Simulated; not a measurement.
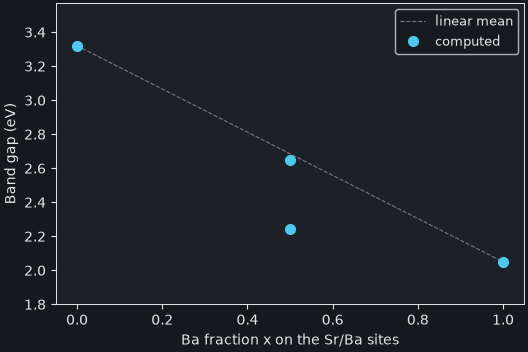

Band gap against composition for ordered alloys between SrO (x = 0) and BaO (x = 1) on the rocksalt lattice, each cell relaxed with r2SCAN. Gaps are the smallest over the k points computed, and direct or indirect in the zone of each ordered cell. Computed with an electronic-structure code: PBE, built-in PAW set, no spin polarisation, no spin-orbit coupling.

> How large is the bowing?

With b = (linear mean − gap)/[x(1 − x)], the cells give 1.8 eV for BaSrO2 ([001] layers) and 0.2 eV for BaSrO2 ([111] layers). All lie under the line between the end compounds.

| cell | x | atoms | space group | volume (Å³/atom) | gap (eV) | kind |
| --- | --- | --- | --- | --- | --- | --- |
| SrO | 0.00 | 2 | Fm-3m | 17.17 | 3.32 | indirect |
| BaSrO2 | 0.50 | 4 | P4/mmm ([001] layers) | 19.38 | 2.24 | nearly direct |
| BaSrO2 | 0.50 | 4 | R-3m ([111] layers) | 19.16 | 2.65 | direct |
| BaO | 1.00 | 2 | Fm-3m | 21.30 | 2.05 | direct |

The end compounds differ in kind (SrO indirect, BaO direct), so a band edge changes place along the series and b mixes that crossover with true bowing. The end compounds differ by 7.4 % in lattice parameter (cube root of the volume). Small ordered cells aren't random alloys; their gaps depend on the ordering. LDA, GGA and most meta-GGA functionals understate gaps. BaSrO2: the cell was built by a generator and needn't be a form met in nature. BaO: spin-orbit coupling is left out, which matters for Ba.

Wall times: PBE single point (2 runs, 2 atoms), 0.6 to 0.93 s each; PBE band structure (2 runs, 4 atoms), 4.4 to 6 s each. They ran on 2 threads of Arm Neoverse V1 or Arm Neoverse V2 (where recorded). Launch command of the longest: `dft run input.yaml --threads 2 --pin off --max-ram 2211MiB --backend cpu --events-out ev --progress --plain --runs-dir out`. Each time covers all that its run computed. Some hosts were shared, and the program was a development build.
